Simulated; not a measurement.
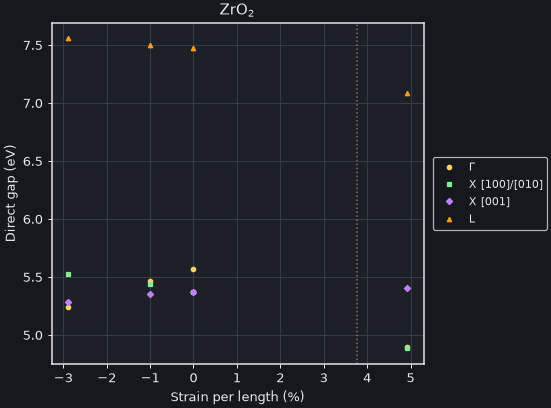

Direct gap at each named k point. The names follow the standardised cell of this lattice; in reduced coordinates of the cell that was run, L is (0.5, 0.5, 0.5). One run is left out (dotted line).

System: fluorite-type ZrO2, space group Fm-3m, 3 atoms in the primitive cell, relaxed with r2SCAN; unstrained, cubic a = 5.089 Å. The cell is strained along z with the other two lengths held; symmetry fixes the atoms. Points keep the names and reduced coordinates of the unstrained primitive cell. Computed with an electronic-structure code: HSE06, built-in PAW set, no spin polarisation, no spin-orbit coupling, 6×6×6 k mesh, 420 eV cutoff.

| strain | Γ (eV) | X [100]/[010] (eV) | X [001] (eV) | L (eV) |
| --- | --- | --- | --- | --- |
| −2.88 % | 5.25 | 5.53 | 5.29 | 7.56 |
| −1 % | 5.46 | 5.44 | 5.35 | 7.50 |
| 0 % | 5.57 | 5.38 | 5.38 | 7.47 |
| +4.91 % | 4.89 | 4.88 | 5.40 | 7.09 |

**Fill in the row for +3.77 %.**

Fits through the other points give 5.18 eV at Γ, 5.02 eV at X [100]/[010], 5.41 eV at X [001] and 7.20 eV at L (parabolas). The run itself gives 5.06, 5.02, 5.41 and 7.18 eV; the largest miss is 0.12 eV, at Γ.

The smallest gap over all k points computed is 4.69, 4.89, 4.98, 4.50 and 4.35 eV in turn; it lies up to 0.56 eV under the lowest value plotted. The PAW data sets were made with another functional. The cell was built by a generator and needn't be a form met in nature. The usual form of ZrO2 is monoclinic (baddeleyite).

Time and hardware: 5 timed runs behind this (HSE06 single point; inputs of 3 atoms) took 10 to 40 s of wall time each (median 23 s), on 2 to 4 threads of AMD EPYC 9R45 (Zen 5) or Intel Xeon 6975P-C (Granite Rapids), where recorded. Launch command of the longest: `dft run input.yaml --threads 2 --pin off --max-ram 2211MiB --backend cpu --events-out ev --progress --plain --runs-dir out`. Some hosts were shared with other jobs. The program was a development build.
